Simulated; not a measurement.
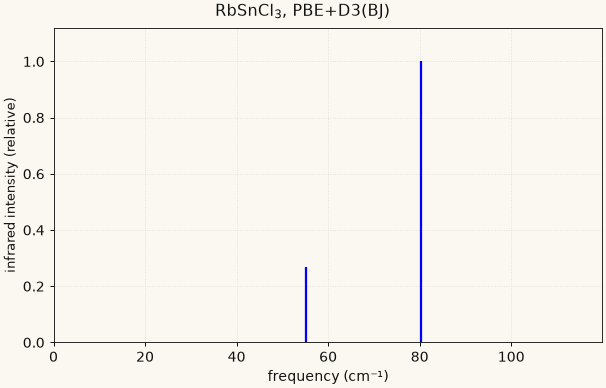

The picture above shows the infrared spectrum of the zone-centre phonons for RbSnCl₃, space group Pm-3m (No. 221) (cell built by us, not taken from a database). The spectrum is scaled to its strongest line. These are zero-field (TO) frequencies; inactive modes don't show. Modes with imaginary frequency are left out of the spectrum.

The given structure:
```cif
data_structure
_symmetry_space_group_name_H-M 'P 1'
_symmetry_Int_Tables_number 1
_cell_length_a 5.5454
_cell_length_b 5.5454
_cell_length_c 5.5454
_cell_angle_alpha 90.000
_cell_angle_beta 90.000
_cell_angle_gamma 90.000
_cell_volume 170.53
loop_
_atom_site_label
_atom_site_type_symbol
_atom_site_fract_x
_atom_site_fract_y
_atom_site_fract_z
_atom_site_occupancy
Rb1 Rb 0.00000 0.00000 0.00000 1
Sn1 Sn 0.50000 0.50000 0.50000 1
Cl1 Cl 0.50000 0.50000 0.00000 1
Cl2 Cl 0.50000 0.00000 0.50000 1
Cl3 Cl 0.00000 0.50000 0.50000 1
```

Calculation: infrared-active and silent optical phonons at the zone centre of an insulator with atoms at rest in the given cell, intensity summed over the level, zero macroscopic field, imaginary frequencies are negative; PAW. Level: PBE with D3(BJ), no spin polarisation.

| setting | value |
| --- | --- |
| wave cutoff | 420 eV |
| k mesh | 6×6×6 |
| occupations | fixed |
| pressure | −0.1 GPa |

Which are the strongest infrared lines?

The strongest infrared line is at 80.3 cm⁻¹, followed by 55.1 (27 % of it).

Note: response not fully shown to be converged on the k mesh.

The computed values:

| frequency (cm⁻¹) | degeneracy | infrared ((D/Å)²/amu) |
| --- | --- | --- |
| −25.0 | 3 | 0.78 |
| 27.8 | 3 | 0 |
| 55.1 | 3 | 11.8 |
| 80.3 | 3 | 44 |

Cost: the PBE+D3(BJ) phonon run behind this took 81 s on 2 threads of Intel Xeon 6975P-C (Granite Rapids), with a peak memory of 1.8 GiB. The command was `dft run input.yaml --threads 2 --pin off --max-ram 5120MiB --backend cpu --events-out ev --progress --plain --runs-dir out`. The host was shared with other jobs. The program was a development build.
